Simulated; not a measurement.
**Run report: TiP, band-structure calculation**

- system: TiP (P6/mmm, 2 atoms in the cell)
- method: DFT PBE, scalar-relativistic, plane waves, PAW, no spin polarisation

The structure was made by a generator, so it may or may not be a known phase.

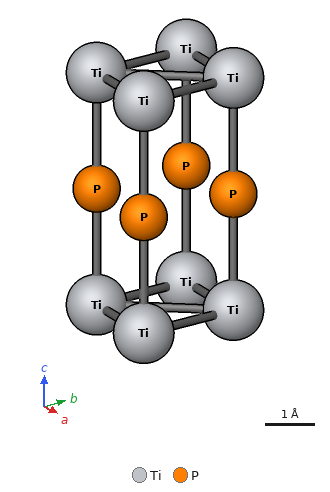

Fig. 1: The structure as given in the input (ball-and-stick view of the cell of the calculation, seen slightly off an axis). Near neighbours in the crystal (not all of them lie inside the picture): Ti has 2 P at 2.44 Å and 6 Ti at 2.85 Å; P has 2 Ti at 2.44 Å.

### The input
```yaml
crystal:
  lattice:
    - [2.847909041, 0.0, 0.0]
    - [-1.4239545205, 2.4663615772, 0.0]
    - [0.0, 0.0, 4.8756163781]
  atoms:
    - { symbol: Ti, position: [0.0, 0.0, 0.0] }
    - { symbol: P, position: [0.0, 0.0, 0.5] }
basis:
  ecutwfc: 420
kpoints:
  mp_grid: { grid: [24, 24, 12] }
  band_path:
    path:
      - [[0.0, 0.0, 0.0], [0.5, 0.0, 0.0], [0.33333333, 0.33333333, 0.0], [0.0, 0.0, 0.0], [0.0, 0.0, 0.5], [0.5, 0.0, 0.5], [0.33333333, 0.33333333, 0.5], [0.0, 0.0, 0.5]]
      - [[0.5, 0.0, 0.5], [0.5, 0.0, 0.0]]
      - [[0.33333333, 0.33333333, 0.5], [0.33333333, 0.33333333, 0.0]]
    npoints: 14
hamiltonian:
  xc: pbe
scf:
  occupations: { method: gaussian, width: 0.1 }
  n_extra_bands: 6
output:
  forces: true
  stress: true
  eigenvalues: true
  populations: true
  dos: { projected: true, de: 0.02, nscf_kmesh: { grid: [29, 29, 15] } }
  bader: true
  write_density: true
  write_potential: true
  elf: true
  volumetric_format: npy
```

Machine: 1 thread of Arm Neoverse V2, 24 GiB of memory available, shared host.

Launched with:
```bash
dft run input.yaml --threads 1 --pin off --max-ram 2560MiB --backend cpu --events-out ev --progress --plain --runs-dir out
```

### Log
```
scf.n_extra_bands = 6 over 9 filled bands (N_el = 17.0): the run solves 15 bands
Engine: dft, aarch64-unknown-linux-gnu
Pseudopotentials: kind: paw
Pseudopotential: Ti, paw, valence charge 12, recommended cutoff 420 eV (normal), Ti.paw
Pseudopotential: P, paw, valence charge 5, recommended cutoff 420 eV (normal), P.paw
Functional definition: PBE
  parameter kappa = 0.804
  parameter beta = 0.06672455060314922
  exchange = pbe_x(kappa = kappa, mu = beta*pi^2/3)
  correlation = pbe_c(beta = beta)
Crystal: 2 atoms, lattice volume = 34.246 Å³
Basis set: ecut = 420 eV, 665 PW (Γ), exchange–correlation on 40×40×72 points (8 copies of the dense FFT grid, shifted against one another)
Bands: 15, of which v1, the nominal top of the filled ones, is band 9 counted from 1 (8 counted from 0)
Symmetry: 24 space group operations
Space group: P6/mmm (ITA 191), of the structure as read, at distance tolerance 3.2e-5 Å
k-points: 427 of 6912
Non-local potential: Ti, projectors of the file, l = 0: 3, l = 1: 2, l = 2: 3, l = 3: 1
Non-local potential: P, projectors of the file, l = 0: 2, l = 1: 2, l = 2: 2
PAW form: soft (Blöchl's): semilocal exchange-correlation on the pseudo side does not see the compensation charge
PAW one-centre angular grid: Ti, 590 points (default); XC on 64 Gauss nodes
PAW one-centre angular grid: P, 110 points (default); XC on 64 Gauss nodes
Initial density: superposition of atomic densities (neutral atoms: chi_scale 0, normalization atom), corrected by the library's trained network
Initial wavefunctions: pseudopotential atomic-orbital guess
Functional: x = pbe(κ = 0.804, μ = 0.2195149727645171), c = pbe(β = 0.06672455060314922)
SCF iter   1: F=—  HF=-3254.776238 eV  |F-HF|=—  |Δ(HF+E_count)|=         —  Δρ=5.25e-3  dr2=1.02e-2  ethr=1.77e-3  ⟨swp⟩=5.8  Hψ=36996  notcnv=0
preconditioner: auto → none  [metal: Δε(μ)=0.001 eV  Ē_g=7.621 eV  σ=0.100 eV  W_gap=0.00  n_scr=2 (ndim 8)  ℏωp=19.0 eV  f_vac=0.000  D(μ)=2.53/eV (n_scr^D=34)  sad-step TF]
SCF iter   2: F=—  HF=-3254.773905 eV  |F-HF|=—  |Δ(HF+E_count)|=   2.33e-3  Δρ=2.83e-3  dr2=3.05e-3  ethr=6.00e-5  ⟨swp⟩=1.3  Hψ=10005  notcnv=0  defer=14
SCF iter   3: F=—  HF=-3254.773120 eV  |F-HF|=—  |Δ(HF+E_count)|=   7.85e-4  Δρ=2.94e-4  dr2=3.25e-5  ethr=1.79e-5  ⟨swp⟩=2.5  Hψ=7769  notcnv=0  defer=14
SCF iter   4: F=—  HF=-3254.773103 eV  |F-HF|=—  |Δ(HF+E_count)|=   1.67e-5  Δρ=5.70e-5  dr2=8.48e-7  ethr=1.91e-7  ⟨swp⟩=2.3  Hψ=8783  notcnv=0  defer=14
iter 5 did not close the SCF: its close was put off for the readings that it lacked (scf_convergence_deferred on its scf_iter line)
SCF iter   5: F=-3254.773103 eV  HF=-3254.773103 eV  |F-HF|=6.11e-9  |Δ(HF+E_count)|=   1.31e-7  Δρ=1.61e-5  dr2=5.03e-8  ethr=4.99e-9  ⟨swp⟩=2.5  Hψ=9455  notcnv=0  defer=14
SCF iter   6: F=-3254.773103 eV  HF=-3254.773103 eV  |F-HF|=5.55e-9  |Δ(HF+E_count)|=   1.29e-8  Δρ=3.36e-6  dr2=7.08e-9  ethr=2.96e-10  ⟨swp⟩=10.9  Hψ=47372  notcnv=0
SCF 1 converged in 6 iterations: F = -3254.773103 eV  dr2 = 7.08e-9
  greatest PAW one-centre occupation: 0.999 electrons in one spin orbital (limit 2), on the Ti atom at site 0 (counted from 0), in its partial waves of l = 0
```

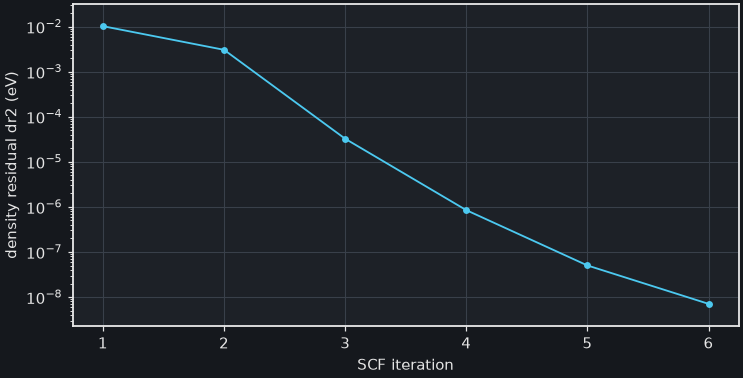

Fig. 2: Convergence of the self-consistent field: density residual dr2 against the SCF iteration. The residual falls at every step.

```
NSCF: frozen V_eff on 129 k-points
NSCF: frozen V_eff on 680 k-points
SCF converged after 6 iterations
Free energy (F): -3254.773103 eV
Harris-Foulkes:  -3254.773103 eV  (|F-HF|=5.55e-9)
Internal energy: -3254.760472 eV  (E = F + TS)
E sigma→0 (E₀):  -3254.766788 eV
Entropy (-TS):   -0.012631 eV (-6.316 meV/atom)
Fermi energy:    11.165375 eV
--- Per-component energies (eV) ---
  E_band       = -158.704692
  E_kinetic    = 342.418013
  E_local      = -1101.083986  (includes V_loc(G=0)·N_el)
  E_nonlocal   = 42.877691
  E_hartree    = 459.226792
  E_xc         = -158.369555
  E_vxc        = -182.025085  (∫ρ·V_xc dr)
  E_paw        = -1617.485650  (= ΣΔE_a)
  E_vpaw       = -179.344867  (= ΣTr[D̂ρ^β])
  E_aug_tail   = 0.000132  (compensation charges beyond the density's cutoff)
  E_ewald      = -1222.343909
  E_smearing   = -0.012631  (= −TS)
  E_closure    = -0.000000  (closes the sum)
  Σ components = -3254.773103   (vs F -3254.773103, Δ=0.00e0)
--- Forces (eV/Å), atoms counted from 1 ---
  atom   1  Ti    -0.00000000    -0.00000000     0.00000000
  atom   2  P     -0.00000000     0.00000000     0.00000000
  max |Σ_I F_I| component: 2.26e-32 eV/Å
--- Stress (GPa, compression-positive) ---
       -0.009646       0.000000       0.000000
        0.000000      -0.009646       0.000000
        0.000000       0.000000      -0.017959
  P = ⅓ Tr σ = -0.0124 GPa (-0.124 kbar)
--- Band table (eV; the first three rows and the last of 427) ---
  k-point 0: bands = ["-45.5660", "-21.8781", "-21.5050", "-21.5050", "-2.1212", "6.7824", "7.9643", "12.1544", "12.1544", "12.7530", "13.6864", "13.6864", "16.2287", "16.2287", "22.0732"]
  k-point 1: bands = ["-45.5660", "-21.8785", "-21.5050", "-21.5050", "-2.0985", "6.5262", "8.1332", "12.1553", "12.1553", "12.9294", "13.6576", "13.6576", "16.2833", "16.2833", "21.9411"]
  k-point 2: bands = ["-45.5660", "-21.8796", "-21.5050", "-21.5050", "-2.0350", "6.0196", "8.4049", "12.1580", "12.1580", "13.4311", "13.5836", "13.5836", "16.4294", "16.4294", "21.5782"]
  k-point 426: bands = ["-45.4486", "-21.9337", "-21.9337", "-21.7711", "3.2950", "6.9151", "6.9151", "8.5950", "10.8831", "10.8831", "12.8473", "12.8473", "16.1605", "16.8999", "16.8999"]
--- Löwdin populations: 2 sites ---
  site symbol       q [e]
     0     Ti     11.6875
     1      P      5.1287
  spilling = 0.010807 (of n_electrons = 17.000000)
--- Bader charges: 2 sites ---
  site symbol  charge [e]  shift [e]
     0     Ti      0.6049     0.0003
     1      P     -0.6049     0.0003
  estimated error of the sums over rays = 6.1e-4 e
```

### File bader_charges.tsv
```
# site	symbol	x_ang	y_ang	z_ang	partial_charge_e	electrons	volume_ang3	relative_density_drop	shared_charge_e	partial_wave_shift_e
# quadrature_error_electrons = 6.1e-4
0	Ti	0.0000	0.0000	0.0000	0.60490	21.39510	14.90	-	0.60490	0.00033
1	P	0.0000	0.0000	2.4378	-0.60490	15.60490	19.35	-	-0.60490	0.00033
```

### File populations.tsv
```
# site	symbol	l	j	q
# orbitals = lowdin
# n_electrons = 17.000000
# spilling = 0.010807
0	Ti	0_3S	-	1.923683
0	Ti	0_4S	-	0.742543
0	Ti	1_3P	-	5.984624
0	Ti	2_3D	-	3.036698
1	P	0_3S	-	1.742648
1	P	1_3P	-	3.386084
```

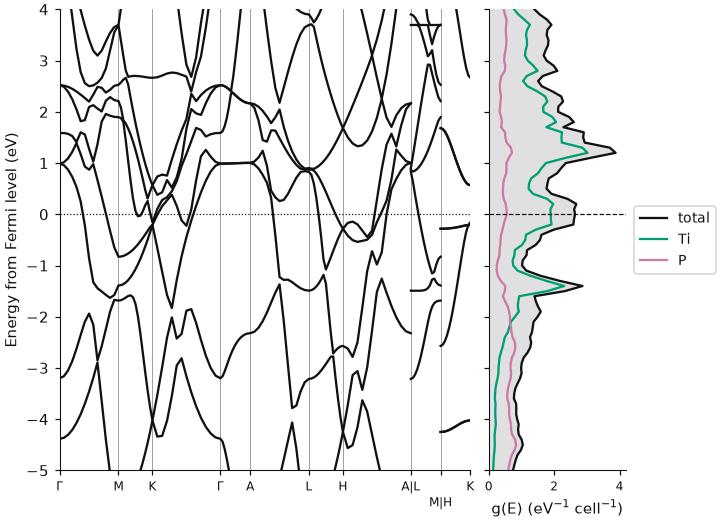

Fig. 3: Band structure along Γ–M–K–Γ–A–L–H–A|L–M|H–K and density of states (projected on Löwdin-orthogonalised atomic shells), with energies from the Fermi level. Bands cross the Fermi level: a metal at this level of theory.

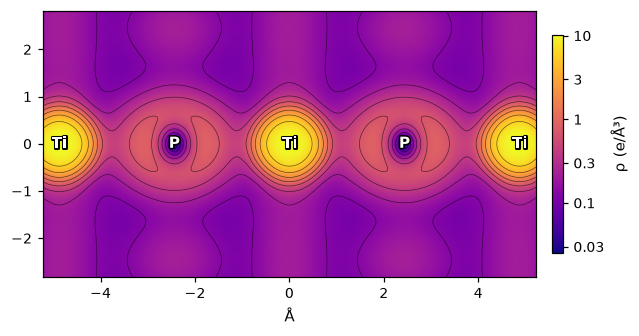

Fig. 4: Valence electron density on the (110) plane of the conventional cell. The section cuts through Ti and P sites. Ti–P (2.44 Å): the density is about 0.47 e/Å³ at the midpoint. Away from the nuclei the density in this plane falls to 0.11 e/Å³ at its lowest. The fields are those of the smooth PAW valence density.

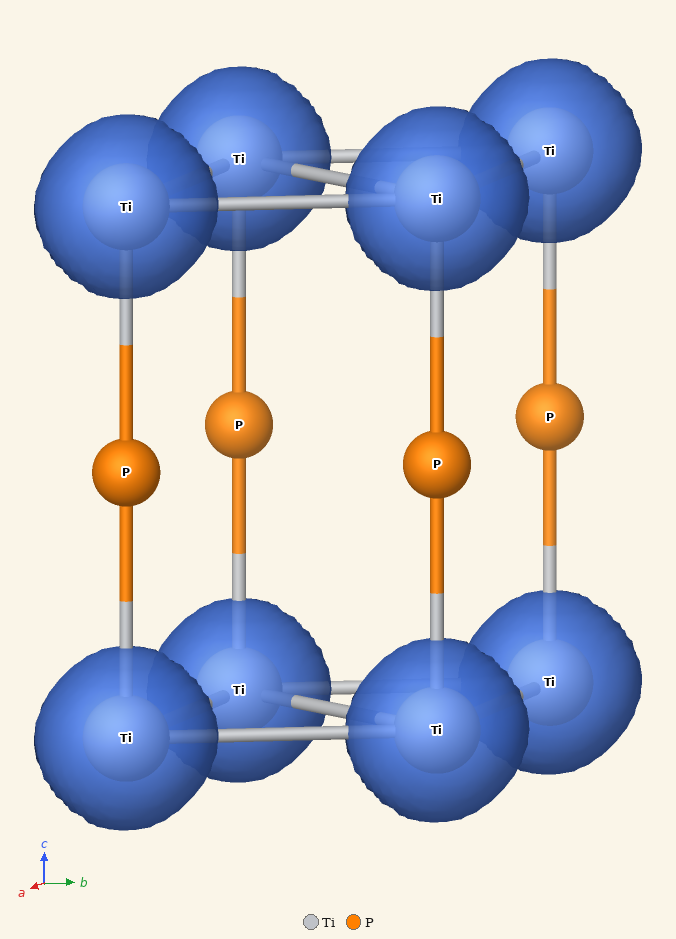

Fig. 5: Isosurface of the valence electron density at 1 e/Å³ (blue), seen slightly off an axis. Sticks mark near contacts. The outline is the cell set on symmetry axes. At this value the density breaks into separate islands; it holds about 50 % of the electrons treated as valence (semicore included). It is pinched off along the Ti–P (2.44 Å) and Ti–Ti (2.85 Å) contacts. On the grid the lowest density along these lines, outside the cores, is 0.45 e/Å³ (Ti–P, 2.44 Å) and 0.21 e/Å³ (Ti–Ti, 2.85 Å).

### Key numbers

```tsv
quantity	value
outcome	converged
space group (tolerance 0.01 Å)	P6/mmm (191)
electrons treated	17
free energy	−3254.7731 eV
Fermi energy	11.165 eV
gap on the k-point mesh	none (metallic)
pressure	−0.01 GPa
largest force (length of the vector)	under 0.001 eV/Å
wall time	29 s
peak memory	0.49 GiB
```
